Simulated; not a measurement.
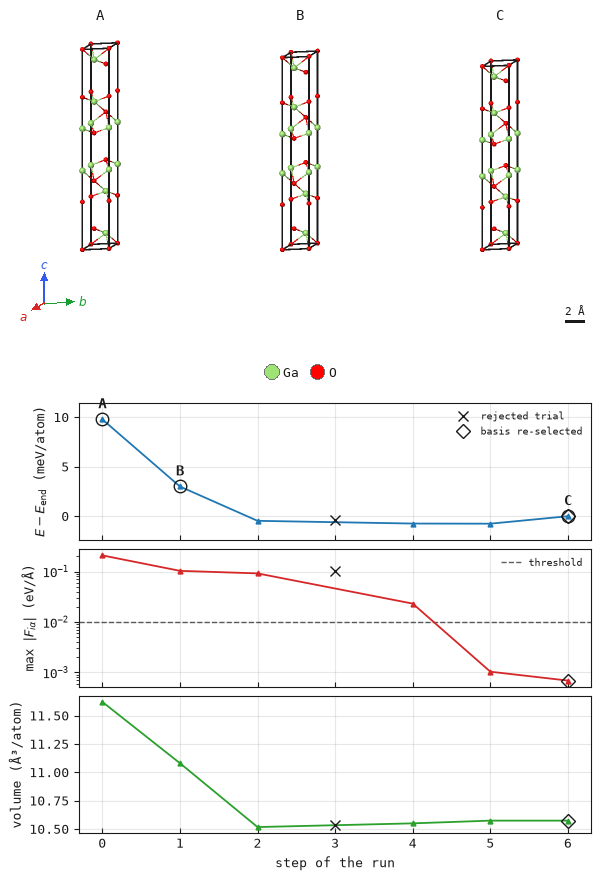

Frames of a relaxation of crystalline Ga2O3 (built on the Sb2Te3-166 type type), marked on the history of the run. A ball-and-stick model of the conventional cell (3 times the calculation's cell), seen slightly off an axis. Lengths and directions refer to the drawn axes.

Level of theory: DFT, r2SCAN+rVV10, plane waves, PAW. Set-up: plane-wave cutoff 500 eV; k-point mesh 8 × 8 × 8; occupations fermi dirac; smearing width 0.03 eV; no spin polarisation; cell and atoms relaxed; force threshold 0.01 eV/Å; at most 120 steps.

Question: What happens along the run?

Answer: The largest moves relative to the cell, 0.16 Å, are those of O atoms. By element the largest moves are O 0.16 Å, Ga 0.12 Å. The volume changes by −9.0 %, with a = b 2.988 → 2.980 Å (−0.3 %), c 22.544 → 20.624 Å (−8.5 %). Near-neighbour distances that change, for instance: Ga–O 1.876 → 1.867 Å, Ga–O 2.219 → 2.213 Å. The space group stays R-3m (No. 166). Over 4 accepted moves (6 points after the start) the energy falls by 9.8 meV per atom. Largest force component: 0.21 eV/Å at the start, 0.00069 eV/Å at the end. The pressure goes from −2.64 to 0.00 GPa. The line search rejected the trial step at point 3 of the run, counted from 0. At 1 point the geometry stayed and the basis and grid were re-selected for the new cell (energy shift of 0.8 meV per atom at most each time). Cost: 81 s on 2 threads of Intel(R) Xeon(R) Platinum 8259CL CPU @ 2.50GHz (Skylake/Cascade Lake), with other jobs on the host, peak memory 0.7 GiB. Energy changes below include the shifts from bases selected anew. From step 0 to 1: O atoms move most (0.09 Å), volume −4.7 %, energy −6.8 meV per atom. From step 1 to 6: O atoms move most (0.08 Å), volume −4.6 %, energy −3.0 meV per atom.

| step | E − E(0), meV/atom | largest force component, eV/Å | pressure, GPa | volume, Å³/atom | note |
| --- | --- | --- | --- | --- | --- |
| 0 | 0.00 | 0.2094 | -2.64 | 11.622 |  |
| 1 | -6.78 | 0.1034 | -1.30 | 11.081 |  |
| 2 | -10.25 | 0.0920 | 0.84 | 10.518 |  |
| 3 | -10.16 | 0.1016 | -0.42 | 10.539 | rejected |
| 4 | -10.53 | 0.0232 | 0.23 | 10.551 |  |
| 5 | -10.54 | 0.0010 | -0.01 | 10.575 |  |
| 6 | -9.79 | 0.0007 | 0.00 | 10.575 | same geometry, new basis |
